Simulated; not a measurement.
**AlN: single-point calculation**

System: AlN (F-43m, 2 atoms in the cell).
Method: DFT, PBEsol, plane waves, PAW, no spin polarisation.

The structure was built on a prototype by a generator. Some settings of this run were made unusual or wrong on purpose. The geometry comes from this level: r2SCAN. Figures and captions count atoms from 1; the log counts them from 0 in places.

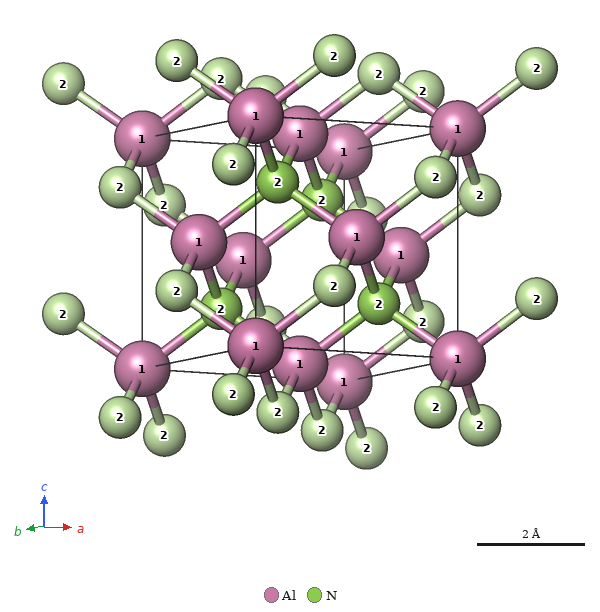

Fig. 1: The input geometry (ball-and-stick view of the cell 4 times as large as that of the calculation, set on its symmetry axes, seen at an oblique angle; neighbours outside the cell are drawn fainter; atoms are numbered from 1 in the order of the input). An atom can appear more than once, as a periodic image. Near neighbours in the periodic cell (some may lie outside the picture): Al has 4 N at 1.89 Å; N has 4 Al at 1.89 Å.

Outcome:

```tsv
quantity	value
outcome	converged
space group (tolerance 0.01 Å)	F-43m (216)
electrons treated	8
free energy	−900.3563 eV
Fermi energy	8.133 eV
gap on the k-point mesh	3.54 eV
pressure	14.87 GPa
largest force (length of the vector)	2.481 eV/Å
hardware	4 threads of Arm Neoverse V2, 24 GiB of memory available, shared host
peak memory	0.24 GiB
```

Some settings of this run were drawn to be unusual or wrong. It converged; results that depend on the unusual settings are not reference values. The program warns: the k-point mesh lowers the symmetry that the run can use. The mesh needn't hold the band edges, so the true gap of this method can differ.

The input:
```yaml
crystal:
  lattice:
    - [0.0, 2.1848764208, 2.1848764208]
    - [2.1848764208, 0.0, 2.1848764208]
    - [2.1848764208, 2.1848764208, 0.0]
  atoms:
    - { symbol: Al, position: [0.0, 0.0, 0.0] }
    - { symbol: "N", position: [0.25, 0.25, 0.25] }
kpoints:
  mp_grid: { grid: [1, 1, 8] }
hamiltonian:
  xc: pbesol
scf:
  occupations: { method: fixed }
  n_extra_bands: 4
output:
  forces: true
  stress: true
  eigenvalues: true
```

Launched with:
```bash
dft run input.yaml --threads 4 --pin off --max-ram 3686MiB --backend cpu --events-out ev --progress --plain --runs-dir out
```

What the program printed:
```
Warning: crystal.symmetry: narrowed to the stabiliser of the k-point mesh — unitary ops 24 → 6; excluded 18 operations that carry a point of the 1×1×8 mesh (shift [0, 0, 0]) off the mesh (the run samples exactly the mesh kpoints.mp_grid names, as under crystal.symmetry.detect: false, and its converged state has the mesh's symmetry, not the crystal's; ε∞, the Born charges and the force constants of a linear response (`dielectric:` by the response, `phonons.method: dfpt`) are averaged over those of the crystal's operations that the state keeps within a tolerance, where `mesh_tensors`, `unaveraged_element` or `gamma_mean_max_change_ev_ang2` stands beside them; a row that `dielectric.field_direction` solves alone is averaged likewise, with nothing beside; a Γ-centred mesh of equal divisions is mapped onto itself by every operation and keeps the whole group, as does a half-shifted one under kpoints.further_shifts: images)
scf.n_extra_bands = 4 over 4 filled bands (N_el = 8.0): the run solves 8 bands
Engine: dft, aarch64-unknown-linux-gnu
Pseudopotentials: kind: paw
Pseudopotential: Al, paw, valence charge 3, recommended cutoff 420 eV (normal), Al.paw
Pseudopotential: N, paw, valence charge 5, recommended cutoff 420 eV (normal), N.paw
Functional definition: PBEsol
  exchange = pbesol_x
  correlation = pbesol_c
Crystal: 2 atoms, lattice volume = 20.860 Å³
Basis set: ecut = 420 eV, 411 PW (Γ), exchange–correlation on 48×48×48 points (8 copies of the dense FFT grid, shifted against one another)
Bands: 8, of which v1, the nominal top of the filled ones, is band 4 counted from 1 (3 counted from 0)
Symmetry: 6 space group operations
k-points: 5 of 8 (time reversal used)
Non-local potential: Al, projectors of the file, l = 0: 2, l = 1: 2, l = 2: 1
Non-local potential: N, projectors of the file, l = 0: 2, l = 1: 2, l = 2: 1
PAW form: soft (Blöchl's): semilocal exchange-correlation on the pseudo side does not see the compensation charge
PAW frozen core: Al, regenerated for the run's functional, and the local potential with it (the file was generated under x = pbe(κ = 0.804, μ = 0.2195149727645171), c = pbe(β = 0.06672455060314922))
PAW frozen core: N, regenerated for the run's functional, and the local potential with it (the file was generated under x = pbe(κ = 0.804, μ = 0.2195149727645171), c = pbe(β = 0.06672455060314922))
PAW one-centre angular grid: Al, 110 points (default); XC on 64 Gauss nodes
PAW one-centre angular grid: N, 110 points (default); XC on 64 Gauss nodes
Initial density: superposition of atomic densities (neutral atoms: chi_scale 0, normalization atom), corrected by the library's trained network
Initial wavefunctions: pseudopotential atomic-orbital guess
Functional: x = pbesol(κ = 0.804, μ = 0.12345679012345678), c = pbesol(β = 0.046)
SCF iter   1: F=—  HF=-900.662528 eV  |F-HF|=—  |Δ(HF+E_count)|=         —  Δρ=9.26e-2  dr2=1.14e0  ethr=1.77e-3  ⟨swp⟩=4.6  Hψ=272  notcnv=0
preconditioner: auto → none  [insulator: Δε(μ)=4.031 eV  Ē_g=14.564 eV  n_scr=0 (ndim 8)  ℏωp=23.0 eV  f_vac=0.000  ε∞_Penn≈3.5]
SCF iter   2: F=—  HF=-900.362129 eV  |F-HF|=—  |Δ(HF+E_count)|=   3.00e-1  Δρ=4.29e-2  dr2=1.58e-1  ethr=1.77e-3  ⟨swp⟩=2.2  Hψ=115  notcnv=0  defer=6
SCF iter   3: F=—  HF=-900.348087 eV  |F-HF|=—  |Δ(HF+E_count)|=   1.40e-2  Δρ=1.86e-2  dr2=2.53e-2  ethr=1.77e-3  ⟨swp⟩=2.6  Hψ=72  notcnv=0  defer=8
SCF iter   4: F=—  HF=-900.355131 eV  |F-HF|=—  |Δ(HF+E_count)|=   7.04e-3  Δρ=5.25e-3  dr2=2.13e-3  ethr=3.16e-4  ⟨swp⟩=2.0  Hψ=52  notcnv=0  defer=8
SCF iter   5: F=—  HF=-900.356195 eV  |F-HF|=—  |Δ(HF+E_count)|=   1.06e-3  Δρ=7.15e-4  dr2=4.84e-5  ethr=2.66e-5  ⟨swp⟩=3.2  Hψ=73  notcnv=0  defer=8
SCF iter   6: F=—  HF=-900.356266 eV  |F-HF|=—  |Δ(HF+E_count)|=   7.07e-5  Δρ=5.57e-5  dr2=3.42e-7  ethr=6.05e-7  ⟨swp⟩=2.0  Hψ=70  notcnv=0  defer=10
SCF iter   7: F=-900.356266 eV  HF=-900.356266 eV  |F-HF|=4.65e-9  |Δ(HF+E_count)|=   6.50e-7  Δρ=4.88e-6  dr2=2.93e-9  ethr=1.25e-9  ⟨swp⟩=6.0  Hψ=213  notcnv=0
SCF 1 converged in 7 iterations: F = -900.356266 eV  dr2 = 2.93e-9
  greatest PAW one-centre occupation: 0.737 electrons in one spin orbital (limit 2), on the N atom at site 1 (counted from 0), in its partial waves of l = 1
SCF converged after 7 iterations
Free energy (F): -900.356266 eV
Harris-Foulkes:  -900.356266 eV  (|F-HF|=4.65e-9)
Internal energy: -900.356266 eV  (E = F + TS)
E sigma→0 (E₀):  -900.356266 eV
Fermi energy:    8.132521 eV
--- Per-component energies (eV) ---
  E_band       = 27.851339
  E_kinetic    = 171.678553
  E_local      = -233.145959  (includes V_loc(G=0)·N_el)
  E_nonlocal   = 52.470357
  E_hartree    = 84.464478
  E_xc         = -101.315518
  E_vxc        = -108.274593  (∫ρ·V_xc dr)
  E_paw        = -578.071820  (= ΣΔE_a)
  E_vpaw       = -23.805471  (= ΣTr[D̂ρ^β])
  E_aug_tail   = 0.000108  (compensation charges beyond the density's cutoff)
  E_ewald      = -296.483704
  E_core_change = 0.047238  (= ΣΔE_core)
  E_smearing   = -0.000000  (= −TS)
  E_closure    = -0.000000  (closes the sum)
  Σ components = -900.356266   (vs F -900.356266, Δ=0.00e0)
--- Forces (eV/Å), atoms counted from 1 ---
  atom   1  Al     1.43217155     1.43217155    -1.43217155
  atom   2  N     -1.43219609    -1.43219609     1.43219609
  max |Σ_I F_I| component: 2.45e-5 eV/Å
--- Stress (GPa, compression-positive) ---
       14.873163      -0.072414       0.072414
       -0.072414      14.873163       0.072414
        0.072414       0.072414      14.873163
  P = ⅓ Tr σ = 14.8732 GPa (148.732 kbar)
--- Band table (eV; the first three rows and the last of 5) ---
  k-point 0: bands = ["-7.2080", "7.8493", "8.1325", "8.1325", "11.6680", "19.5094", "19.5219", "19.5219"]
  k-point 1: bands = ["-6.9604", "6.5174", "8.0389", "8.0389", "12.6957", "19.0129", "19.7552", "19.7552"]
  k-point 2: bands = ["-6.2705", "4.2443", "7.8317", "7.8317", "13.9809", "18.1731", "19.3765", "19.3765"]
  k-point 4: bands = ["-4.8642", "1.3445", "7.5752", "7.5752", "14.6933", "17.2520", "18.1359", "18.1359"]
```

Run time: the run behind this (2 atoms in its input) took 0.22 s of wall time on 4 threads of Arm Neoverse V2. The machine was shared, so the time is rough. The program was a development build.
